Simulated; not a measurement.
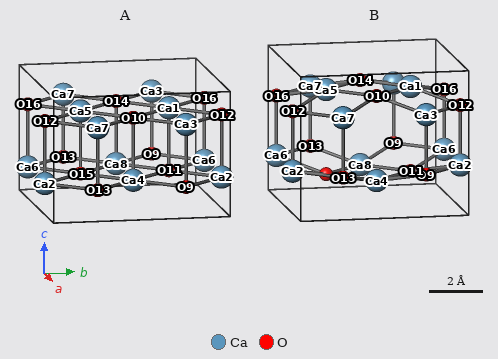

Two geometries of a crystal of CaO (a generated structure, set up in P4_2/nmc) (coarse preliminary run), drawn at one scale. One is the start of a relaxation, the other its converged end. Style: ball-and-stick. Shown: the cell of the calculation, slightly off an axis.

These are results of an electronic-structure code, DFT PBE, scalar-relativistic, plane waves, PAW, not measurements. Settings: plane-wave cutoff 420 eV; k-point mesh 4 × 4 × 4; occupations gaussian; smearing width 0.1 eV; no spin polarisation; cell and atoms relaxed; force threshold 0.04 eV/Å; at most 70 steps.

Which of the two is the end point?

Structure A is the relaxed one. After 5 accepted moves (7 points after the start) the energy has fallen by 1.806 eV per cell of the calculation. Largest force component: 0.3 eV/Å at the start, 0.0026 eV/Å at the end. Pressure: 5.33 GPa at the start and 0.01 GPa at the end. At 2 points the geometry stayed and the basis and grid were re-selected for the new cell (energy shift of 42.8 meV per cell of the calculation at most each time). The largest moves relative to the cell, 0.21 Å, are those of 16 atoms (Ca1, Ca2, Ca3, Ca4 and others). Ca7 goes along +c. Largest moves by element: Ca 0.21 Å, O 0.21 Å. The drawn cell changes as follows: a = b 6.485 → 6.831 Å (+5.3 %), c 5.581 → 4.831 Å (−13.4 %); the volume changes by −3.9 %. Some distances before and after: Ca1–O11 3.267 → 2.416 Å, Ca1–Ca4 4.002 → 3.415 Å, Ca1–Ca5 3.217 → 3.415 Å, Ca1–Ca2 3.600 → 3.416 Å. New near contacts form: Ca1–O11 (3.27 → 2.42 Å), Ca2–O12 (3.27 → 2.42 Å), Ca3–O9 (3.27 → 2.42 Å), Ca4–O10 (3.27 → 2.42 Å). Bond angles that change, for instance: O9–Ca3–O10 101.8° → 90.0°, Ca1–O12–Ca2 101.8° → 90.0°, Ca1–O12–Ca7 168.2° → 180.0°. The space group (tolerance 0.01 Å) goes from P4_2/nmc (No. 137) to Fm-3m (No. 225).

Time and hardware: the PBE cell relaxation behind this (16 atoms in its input) needed 3.5 min (wall time) on one thread of Intel Xeon at 2.7 GHz, with a peak memory of 0.62 GiB. The command was `dft run input.yaml --threads 1 --pin off --max-ram 2560MiB --backend cpu --events-out ev --progress --plain --runs-dir out`. The host was shared, and the program was a development build.
